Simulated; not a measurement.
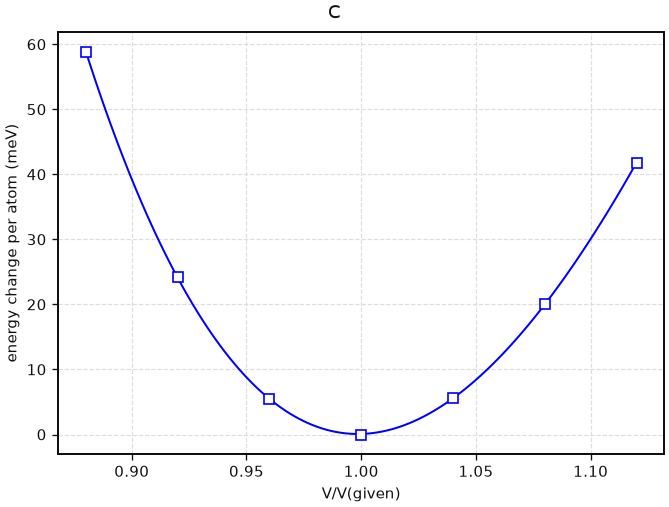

The figure shows the energy change per atom against V/V(given) for C, space group Fm-3m (No. 225).

The given structure:
```cif
data_structure
_symmetry_space_group_name_H-M 'P 1'
_symmetry_Int_Tables_number 1
_cell_length_a 2.1914
_cell_length_b 2.1914
_cell_length_c 2.1914
_cell_angle_alpha 60.000
_cell_angle_beta 60.000
_cell_angle_gamma 60.000
_cell_volume 7.44
loop_
_atom_site_label
_atom_site_type_symbol
_atom_site_fract_x
_atom_site_fract_y
_atom_site_fract_z
_atom_site_occupancy
C1 C 0.00000 0.00000 0.00000 1
```

How it was computed, with an electronic-structure code: plane-wave DFT, scalar-relativistic PAW made under PBE with cores redone for the functional, no dispersion; the given relaxed cell is scaled uniformly, energy at zero smearing counts from the unscaled cell, pressure at the given Fermi-Dirac smearing is positive in compression. Level: revPBE, no spin polarisation.

```tsv
setting	value
wave cutoff	420 eV
smearing width	0.1 eV
k mesh	20×20×20
```

V(given) is 7.44 Å³/atom.

This calculation gives: equilibrium volume 7.43 Å³/atom and bulk modulus 147 GPa.

Now the level changes from revPBE to LDA, each curve being scaled from that level's own relaxed cell. Predict the effect.

The equilibrium volume falls from 7.43 to 6.86 Å³/atom (−7.7 %) and the bulk modulus rises from 147 to 178 GPa (+21 %). As usual, the local density approximation binds more tightly than this gradient-corrected functional.

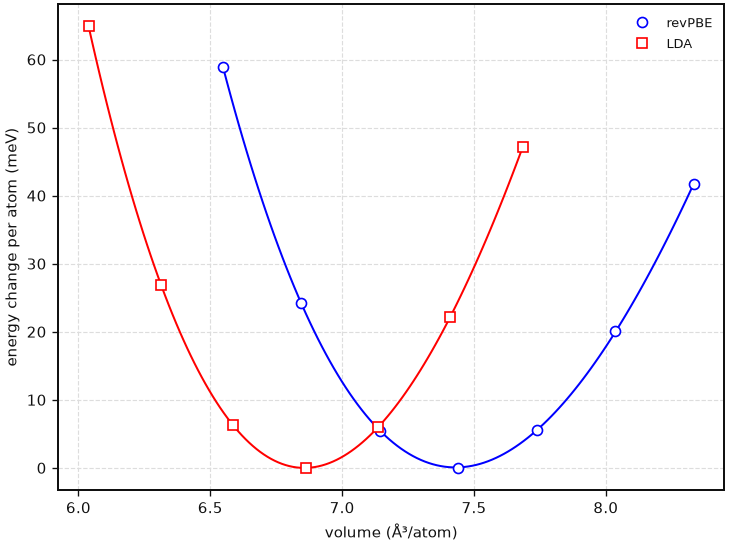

The two results together.

V0 and the bulk modulus come from third-order Birch–Murnaghan fits.

Cost: 14 timed runs behind this took 0.47 to 1.1 s of wall time each (median 0.71 s), on 2 threads of Arm Neoverse N1 or Arm Neoverse V2. The hosts were shared, so the times are rough. The program was a development build.
